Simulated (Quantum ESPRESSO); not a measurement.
# GaAs (P-6m2) in Quantum ESPRESSO: reference runs

Reference runs on GaAs: the cell as given and a disturbed copy.

Everything below comes from runs of Quantum ESPRESSO 7.5. Logs are shortened: lines on timing, memory, paths and dates and some standing lists are left out, and cuts for length are marked.

### 1 Starting point

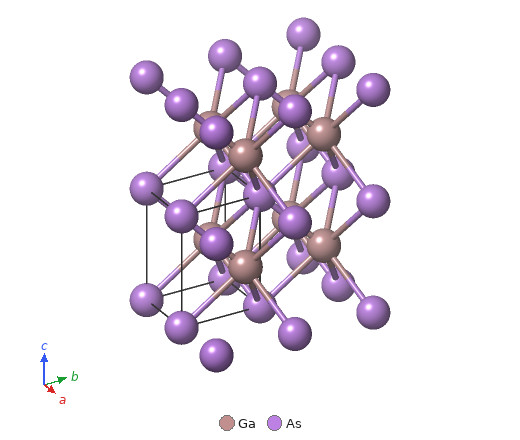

The structure, seen slightly off an axis (gallium pink, arsenic purple).

The cell was built by a generator and needn't be a form met in nature.

### 2 Single point, PBE

File pw.in:

```
&CONTROL
  calculation = 'scf'
  prefix = 'pwscf'
  outdir = './tmp'
  pseudo_dir = './pseudo'
  tprnfor = .true.
  tstress = .true.
  disk_io = 'low'
/
&SYSTEM
  ibrav = 0
  celldm(1) = 8
  nat = 2
  ntyp = 2
  ecutwfc = 70
  ecutrho = 560
  nbnd = 15
  occupations = 'smearing'
  smearing = 'fd'
  degauss = 0.00367493
/
&ELECTRONS
  conv_thr = 4d-10
  electron_maxstep = 120
  mixing_beta = 0.5
/
ATOMIC_SPECIES
Ga    69.7230 Ga.pbe-dn-kjpaw_psl.1.0.0.UPF
As    74.9216 As.pbe-n-rrkjus_psl.0.2.UPF
CELL_PARAMETERS alat
  0.8518888228024   0.0000000000000   0.0000000000000
 -0.4259444102201   0.7377573607786   0.0000000000000
  0.0000000000000   0.0000000000000   0.8440447940640
ATOMIC_POSITIONS crystal
Ga     0.3333333300    0.6666666700    0.5000000000
As     0.0000000000    0.0000000000    0.0000000000
K_POINTS automatic
9 9 8 0 0 0
```

File pp_density.in:

```
&INPUTPP
  prefix = 'pwscf'
  outdir = './tmp'
  filplot = 'density.dat'
  plot_num = 0
/
&PLOT
  nfile = 1
  filepp(1) = 'density.dat'
  iflag = 3
  output_format = 6
  fileout = 'density.cube'
/
```

File pp_potential.in:

```
&INPUTPP
  prefix = 'pwscf'
  outdir = './tmp'
  filplot = 'potential.dat'
  plot_num = 11
/
&PLOT
  nfile = 1
  filepp(1) = 'potential.dat'
  iflag = 3
  output_format = 6
  fileout = 'potential.cube'
/
```

Potentials or basis: SSSP 1.3 efficiency PBE.

Launch:

```
OMP_NUM_THREADS=1 pw.x -in pw.in > pw.out
OMP_NUM_THREADS=1 pp.x -in pp_density.in > pp_density.out
OMP_NUM_THREADS=1 pp.x -in pp_potential.in > pp_potential.out
```

pw.out:

```text
This program is part of the open-source Quantum ESPRESSO suite
     for quantum simulation of materials; please cite
         "P. Giannozzi et al., J. Phys.:Condens. Matter 21 395502 (2009);
         "P. Giannozzi et al., J. Phys.:Condens. Matter 29 465901 (2017);
         "P. Giannozzi et al., J. Chem. Phys. 152 154105 (2020);
     in publications or presentations arising from this work. More details at

     file Ga.pbe-dn-kjpaw_psl.1.0.0.UPF: wavefunction(s)  4S renormalized
     Message from routine setup:
     using ibrav=0 with symmetry is DISCOURAGED, use correct ibrav instead

     G-vector sticks info
     --------------------
     sticks:   dense  smooth     PW     G-vecs:    dense   smooth      PW
     Sum        1789     913    265                60831    21467    3427

     Using Slab Decomposition

     bravais-lattice index     =            0
     lattice parameter (alat)  =       8.0000  a.u.
     unit-cell volume          =     271.6014 (a.u.)^3
     number of atoms/cell      =            2
     number of atomic types    =            2
     number of electrons       =        18.00
     number of Kohn-Sham states=           15
     kinetic-energy cutoff     =      70.0000  Ry
     charge density cutoff     =     560.0000  Ry
     scf convergence threshold =      4.0E-10
     mixing beta               =       0.5000
     number of iterations used =            8  plain     mixing
     Exchange-correlation= PBE
                           (   1   4   3   4   0   0   0)

     celldm(1)=   8.000000  celldm(2)=   0.000000  celldm(3)=   0.000000
     celldm(4)=   0.000000  celldm(5)=   0.000000  celldm(6)=   0.000000

     crystal axes: (cart. coord. in units of alat)
               a(1) = (   0.851889   0.000000   0.000000 )
               a(2) = (  -0.425944   0.737757   0.000000 )
               a(3) = (   0.000000   0.000000   0.844045 )

     reciprocal axes: (cart. coord. in units 2 pi/alat)
               b(1) = (  1.173862  0.677730 -0.000000 )
               b(2) = (  0.000000  1.355459  0.000000 )
               b(3) = (  0.000000 -0.000000  1.184771 )

     PseudoPot. # 1 for Ga read from file:
     Ga.pbe-dn-kjpaw_psl.1.0.0.UPF
     Pseudo is Projector augmented-wave + core cor, Zval = 13.0
     Generated using "atomic" code by A. Dal Corso  v.5.1
     Shape of augmentation charge: PSQ
     Using radial grid of 1205 points,  6 beta functions with:
                l(1) =   0
                l(2) =   0
                l(3) =   1
                l(4) =   1
                l(5) =   2
                l(6) =   2
     Q(r) pseudized with 0 coefficients

     PseudoPot. # 2 for As read from file:
     As.pbe-n-rrkjus_psl.0.2.UPF
     Pseudo is Ultrasoft + core correction, Zval =  5.0
     Generated using "atomic" code by A. Dal Corso  v.5.0.99 svn rev. 10869
     Using radial grid of 1209 points,  4 beta functions with:
                l(1) =   0
                l(2) =   0
                l(3) =   1
                l(4) =   1
     Q(r) pseudized with 0 coefficients

     atomic species   valence    mass     pseudopotential
     Ga               13.00    69.72300     Ga( 1.00)
     As                5.00    74.92160     As( 1.00)

     12 Sym. Ops. (no inversion) found

   Cartesian axes

     site n.     atom                  positions (alat units)
         1        Ga     tau(   1) = (  -0.0000000   0.4918382   0.4220224  )
         2        As     tau(   2) = (   0.0000000   0.0000000   0.0000000  )

     number of k points=    60  Fermi-Dirac smearing, width (Ry)=  0.0037
                       cart. coord. in units 2pi/alat
        k(    1) = (   0.0000000   0.0000000   0.0000000), wk =   0.0030864
        k(    2) = (   0.0000000   0.0000000   0.1480964), wk =   0.0061728
        k(    3) = (   0.0000000   0.0000000   0.2961928), wk =   0.0061728
        k(    4) = (   0.0000000   0.0000000   0.4442892), wk =   0.0061728
        k(    5) = (   0.0000000   0.0000000  -0.5923856), wk =   0.0030864
        k(    6) = (   0.0000000   0.1506066   0.0000000), wk =   0.0185185
[... 52 lines left out ...]
        k(   59) = (   0.3912874   0.6777296   0.4442892), wk =   0.0123457
        k(   60) = (   0.3912874   0.6777296  -0.5923856), wk =   0.0061728

     Dense  grid:    60831 G-vectors     FFT dimensions: (  54,  54,  54)

     Smooth grid:    21467 G-vectors     FFT dimensions: (  40,  40,  36)

     Initial potential from superposition of free atoms

     starting charge      17.9968, renormalised to      18.0000
     Starting wfcs are   13 randomized atomic wfcs +    2 random wfcs

     Self-consistent Calculation

     iteration #  1     ecut=    70.00 Ry     beta= 0.50
     Davidson diagonalization with overlap
     ethr =  1.00E-02,  avg # of iterations =  6.2

     Threshold (ethr) on eigenvalues was too large:
     Diagonalizing with lowered threshold

     Davidson diagonalization with overlap
     ethr =  9.83E-05,  avg # of iterations =  8.0

     total energy              =    -296.10774715 Ry
     estimated scf accuracy    <       0.01882588 Ry

     iteration #  2     ecut=    70.00 Ry     beta= 0.50
     Davidson diagonalization with overlap
     ethr =  1.05E-04,  avg # of iterations =  1.9

     total energy              =    -296.11182255 Ry
     estimated scf accuracy    <       0.00220808 Ry

     iteration #  3     ecut=    70.00 Ry     beta= 0.50
     Davidson diagonalization with overlap
     ethr =  1.23E-05,  avg # of iterations =  6.6

     total energy              =    -296.11312832 Ry
     estimated scf accuracy    <       0.00167363 Ry

     iteration #  4     ecut=    70.00 Ry     beta= 0.50
     Davidson diagonalization with overlap
     ethr =  9.30E-06,  avg # of iterations =  1.4

     total energy              =    -296.11317406 Ry
     estimated scf accuracy    <       0.00075051 Ry

     iteration #  5     ecut=    70.00 Ry     beta= 0.50
     Davidson diagonalization with overlap
     ethr =  4.17E-06,  avg # of iterations =  2.8

     total energy              =    -296.11323387 Ry
     estimated scf accuracy    <       0.00000701 Ry

     iteration #  6     ecut=    70.00 Ry     beta= 0.50
     Davidson diagonalization with overlap
     c_bands:  1 eigenvalues not converged
     ethr =  3.89E-08,  avg # of iterations = 10.3

     total energy              =    -296.11329330 Ry
     estimated scf accuracy    <       0.00000228 Ry

     iteration #  7     ecut=    70.00 Ry     beta= 0.50
     Davidson diagonalization with overlap
     ethr =  1.27E-08,  avg # of iterations =  2.5

     total energy              =    -296.11329357 Ry
     estimated scf accuracy    <       0.00000016 Ry

     iteration #  8     ecut=    70.00 Ry     beta= 0.50
     Davidson diagonalization with overlap
     ethr =  8.63E-10,  avg # of iterations =  5.2

     total energy              =    -296.11329369 Ry
     estimated scf accuracy    <          6.5E-09 Ry

     iteration #  9     ecut=    70.00 Ry     beta= 0.50
     Davidson diagonalization with overlap
     ethr =  3.64E-11,  avg # of iterations =  5.5

     total energy              =    -296.11329370 Ry
     estimated scf accuracy    <          1.0E-09 Ry

     iteration # 10     ecut=    70.00 Ry     beta= 0.50
     Davidson diagonalization with overlap
     ethr =  5.83E-12,  avg # of iterations =  5.6

     total energy              =    -296.11329369 Ry
     estimated scf accuracy    <          8.4E-09 Ry

     iteration # 11     ecut=    70.00 Ry     beta= 0.50
     Davidson diagonalization with overlap
     ethr =  5.83E-12,  avg # of iterations =  5.1

     total energy              =    -296.11329370 Ry
     estimated scf accuracy    <          1.5E-09 Ry

     iteration # 12     ecut=    70.00 Ry     beta= 0.50
     Davidson diagonalization with overlap
     ethr =  5.83E-12,  avg # of iterations =  1.0

     End of self-consistent calculation

          k = 0.0000 0.0000 0.0000 (  2663 PWs)   bands (ev):

    -6.5233  -6.5171  -6.5171  -6.4633  -6.4633  -4.8411   6.6227   6.7616
     8.6989   8.6989  13.4273  13.4273  13.4564  17.3205  18.7360

          k = 0.0000 0.0000 0.1481 (  2664 PWs)   bands (ev):

    -6.5160  -6.5160  -6.5128  -6.4672  -6.4672  -4.6870   4.4278   8.7896
     8.8314   8.8314  13.5389  13.5389  14.0905  17.4744  18.0745

          k = 0.0000 0.0000 0.2962 (  2670 PWs)   bands (ev):

    -6.5134  -6.5134  -6.4894  -6.4767  -6.4767  -4.2413   2.3459   9.1922
     9.1922  10.3782  13.7998  13.7998  15.3938  17.2425  18.0422

          k = 0.0000 0.0000 0.4443 (  2682 PWs)   bands (ev):

    -6.5106  -6.5106  -6.4863  -6.4863  -6.4680  -3.6051   0.6921   9.6402
     9.6402  11.6474  13.9437  13.9437  14.4243  17.4023  17.4023

          k = 0.0000 0.0000-0.5924 (  2646 PWs)   bands (ev):

    -6.5093  -6.5093  -6.4904  -6.4904  -6.4596  -3.2100  -0.0468   9.8678
     9.8678  12.7374  13.2120  13.8913  13.8913  17.5772  17.5775

          k = 0.0000 0.1506 0.0000 (  2663 PWs)   bands (ev):

    -6.5247  -6.5179  -6.5105  -6.4680  -6.4642  -4.6794   5.9770   6.7907
     8.3392   8.6886  12.7679  14.0387  14.3751  17.7696  18.4346

          k = 0.0000 0.1506 0.1481 (  2666 PWs)   bands (ev):

    -6.5219  -6.5095  -6.5092  -6.4734  -6.4682  -4.5243   4.4787   7.1568
     8.4833   9.8704  12.9584  14.0877  14.8055  16.6821  18.7428

          k = 0.0000 0.1506 0.2962 (  2679 PWs)   bands (ev):

    -6.5182  -6.5071  -6.4911  -6.4816  -6.4779  -4.0774   2.4898   7.6375
     8.8823  11.2820  13.1981  14.0875  15.1251  16.5610  18.1580

          k = 0.0000 0.1506 0.4443 (  2684 PWs)   bands (ev):

    -6.5144  -6.5045  -6.5007  -6.4878  -6.4633  -3.4432   0.8625   8.2588
     9.3978  11.6882  13.2141  13.7321  14.7891  17.1179  17.7471

          k = 0.0000 0.1506-0.5924 (  2670 PWs)   bands (ev):

    -6.5118  -6.5069  -6.5032  -6.4921  -6.4549  -3.0517   0.1329   8.6328
     9.6741  11.3658  13.4241  13.6082  14.6164  16.9184  18.1361

          k = 0.0000 0.3012 0.0000 (  2676 PWs)   bands (ev):

    -6.5378  -6.5096  -6.4936  -6.4798  -6.4664  -4.2119   4.2733   7.2736
     7.6515   8.8026  12.0095  15.3707  15.9757  16.0054  18.6215

          k = 0.0000 0.3012 0.1481 (  2679 PWs)   bands (ev):

    -6.5363  -6.5017  -6.4930  -6.4863  -6.4706  -4.0556   4.0852   6.0039
     7.8123  10.1588  12.3007  14.7189  15.1628  16.5959  19.3066

          k = 0.0000 0.3012 0.2962 (  2678 PWs)   bands (ev):

    -6.5346  -6.5089  -6.4917  -6.4806  -6.4736  -3.6094   2.8478   5.6860
     8.2667  10.8308  12.2099  14.3444  14.9211  17.3427  18.6629

          k = 0.0000 0.3012 0.4443 (  2690 PWs)   bands (ev):

    -6.5397  -6.5182  -6.4932  -6.4876  -6.4515  -2.9864   1.3605   6.2497
     8.8875   9.7602  12.8002  13.1882  15.0446  17.5566  19.0776
[... 183 lines left out ...]
    -6.5432  -6.4977  -6.4924  -6.4785  -6.4768  -2.5495   1.4228   4.3716
     8.9559  11.2606  12.8972  13.0279  14.8674  16.3526  17.8487

          k = 0.2609 0.6024 0.1481 (  2688 PWs)   bands (ev):

    -6.5471  -6.5059  -6.4854  -6.4826  -6.4738  -2.4066   1.5963   4.5523
     7.5330  10.3859  12.7494  13.7331  14.9461  16.7723  18.7571

          k = 0.2609 0.6024 0.2962 (  2699 PWs)   bands (ev):

    -6.5646  -6.5146  -6.4994  -6.4761  -6.4539  -2.0146   2.1073   5.0203
     5.7009   8.1875  11.3761  14.4461  16.4390  18.4101  20.1918

          k = 0.2609 0.6024 0.4443 (  2696 PWs)   bands (ev):

    -6.5875  -6.5178  -6.5116  -6.4742  -6.4296  -1.5172   2.8623   4.1995
     5.9064   6.3446   9.5712  15.2960  17.3209  19.4417  21.5136

          k = 0.2609 0.6024-0.5924 (  2700 PWs)   bands (ev):

    -6.5974  -6.5218  -6.5131  -6.4736  -6.4195  -1.2566   3.1358   4.1433
     5.0820   6.6346   8.6020  15.7566  17.3283  19.6102  21.5094

          k = 0.3913 0.6777 0.0000 (  2691 PWs)   bands (ev):

    -6.5359  -6.4961  -6.4899  -6.4841  -6.4827  -2.3167   1.3310   3.7528
     9.1964  12.3538  12.5690  12.6688  14.5541  17.3214  17.9857

          k = 0.3913 0.6777 0.1481 (  2688 PWs)   bands (ev):

    -6.5425  -6.5000  -6.4898  -6.4835  -6.4795  -2.1783   1.5105   3.9434
     7.8696  10.1862  12.9958  13.8999  14.7736  17.7426  19.2559

          k = 0.3913 0.6777 0.2962 (  2700 PWs)   bands (ev):

    -6.5633  -6.5063  -6.5033  -6.4824  -6.4545  -1.8026   2.0523   4.5012
     6.0007   7.8999  10.8169  16.0883  16.2293  18.2383  20.3346

          k = 0.3913 0.6777 0.4443 (  2709 PWs)   bands (ev):

    -6.5864  -6.5226  -6.5030  -6.4812  -6.4297  -1.3362   2.9624   4.5749
     5.3581   5.9050   8.9379  16.7671  17.9078  18.9312  22.1521

          k = 0.3913 0.6777-0.5924 (  2700 PWs)   bands (ev):

    -6.5960  -6.5293  -6.5024  -6.4808  -6.4195  -1.0983   4.0120   4.1540
     4.3464   6.0280   7.9239  17.0095  18.5327  19.3948  21.9444

     the Fermi energy is     8.2119 ev

!    total energy              =    -296.11329370 Ry
     estimated scf accuracy    <          2.4E-10 Ry
     smearing contrib. (-TS)   =      -0.00057362 Ry
     internal energy E=F+TS    =    -296.11272007 Ry

     The total energy is F=E-TS. E is the sum of the following terms:
     one-electron contribution =    -107.83603944 Ry
     hartree contribution      =      70.15358054 Ry
     xc contribution           =     -47.31117444 Ry
     ewald contribution        =     -99.93754717 Ry
     one-center paw contrib.   =    -111.18153956 Ry

     convergence has been achieved in  12 iterations

     Forces acting on atoms (cartesian axes, Ry/au):

     atom    1 type  1   force =     0.00000000    0.00000000    0.00000000
     atom    2 type  2   force =     0.00000000    0.00000000    0.00000000

     Total force =     0.000000     Total SCF correction =     0.000000

     Computing stress (Cartesian axis) and pressure

          total   stress  (Ry/bohr**3)                   (kbar)     P=       -5.40
   0.00005205  -0.00000000   0.00000000            7.66       -0.00        0.00
  -0.00000000   0.00005205  -0.00000000           -0.00        7.66       -0.00
   0.00000000   0.00000000  -0.00021428            0.00        0.00      -31.52

=------------------------------------------------------------------------------=
   JOB DONE.
=------------------------------------------------------------------------------=
```

It took 75 s on 1 thread of Arm Neoverse V1, shared host; peak memory 0.28 GiB.

Results:

```
Free energy            : -4028.8266 eV
Pressure               : -0.5 GPa
Band gap on the k mesh : none (metal or under the smearing width)
```

Levels at points of the mesh, in eV from the Fermi level:
| k point | band 6 | band 7 | band 8 | band 9 | band 10 | band 11 | band 12 | band 13 |
| --- | --- | --- | --- | --- | --- | --- | --- | --- |
| (0.00, 0.00, 0.00) | -13.05 | -1.59 | -1.45 | 0.49 | 0.49 | 5.22 | 5.22 | 5.24 |
| (0.00, 0.00, -0.50) | -11.42 | -8.26 | 1.66 | 1.66 | 4.53 | 5.00 | 5.68 | 5.68 |

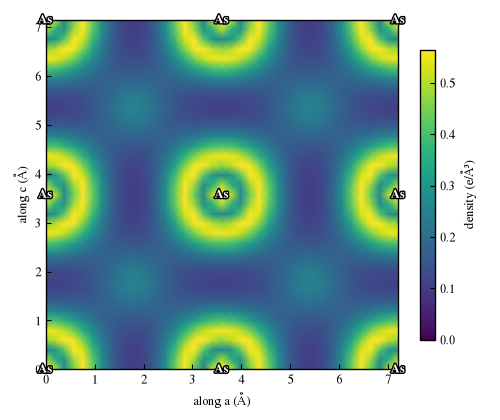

Electron density as the program wrote it (valence pseudo-density) in the ac plane at y = 0.000 (fractional), which holds As.

(Part 1 of 2 ends here.)
